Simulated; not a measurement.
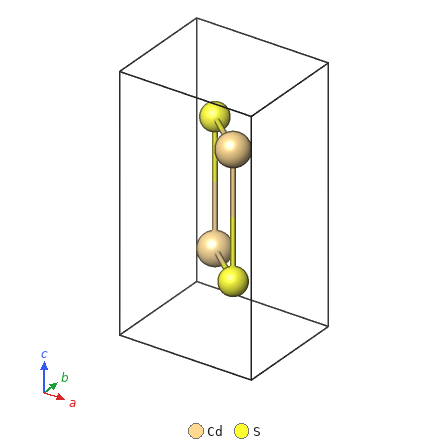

System: CdS, space group P6_3/mmc (No. 194) (cell built by us, not taken from a database). The picture shows the conventional cell.

Structure:
```cif
data_structure
_symmetry_space_group_name_H-M 'P 1'
_symmetry_Int_Tables_number 1
_cell_length_a 4.3734
_cell_length_b 4.3734
_cell_length_c 5.6739
_cell_angle_alpha 90.000
_cell_angle_beta 90.000
_cell_angle_gamma 120.000
_cell_volume 93.98
loop_
_atom_site_label
_atom_site_type_symbol
_atom_site_fract_x
_atom_site_fract_y
_atom_site_fract_z
_atom_site_occupancy
Cd1 Cd 0.33333 0.66667 0.25000 1
Cd2 Cd 0.66667 0.33333 0.75000 1
S1 S 0.66667 0.33333 0.25000 1
S2 S 0.33333 0.66667 0.75000 1
```

Method: perturbation theory at the zone centre of a relaxed insulator, optical modes (intensities summed over a level), dielectric tensors and Born charges, a negative frequency is imaginary, spin-unpolarised plane waves. Level: PBEsol.

periodic directions 3; potentials PAW; wave cutoff 420 eV; k mesh 6×6×4.

Describe the result: the infrared spectrum of the zone-centre phonons.

One mode is imaginary, the softest at 74.2i cm⁻¹, so the structure is dynamically unstable. The strongest infrared line is at 252.0 cm⁻¹, the only infrared-active level among the modes of real frequency.

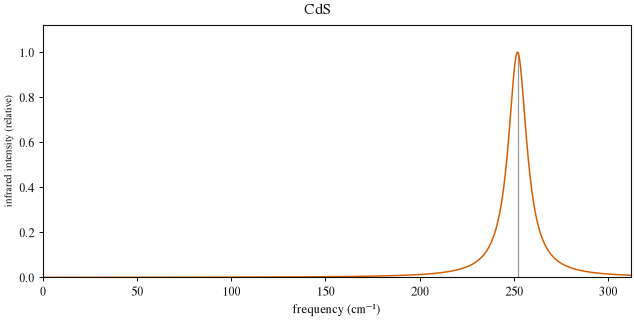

Lines are broadened by Lorentzians of 12 cm⁻¹ full width; the spectrum is scaled to its strongest line. These are zero-field (TO) frequencies; inactive modes don't show. Modes with imaginary frequency are left out of the spectrum.

Limits of the calculation: response not fully shown to be converged on the k mesh.

Time and hardware: the PBEsol phonon run behind this took 3 min of wall time on 2 threads (processor not recorded). The program was a development build.
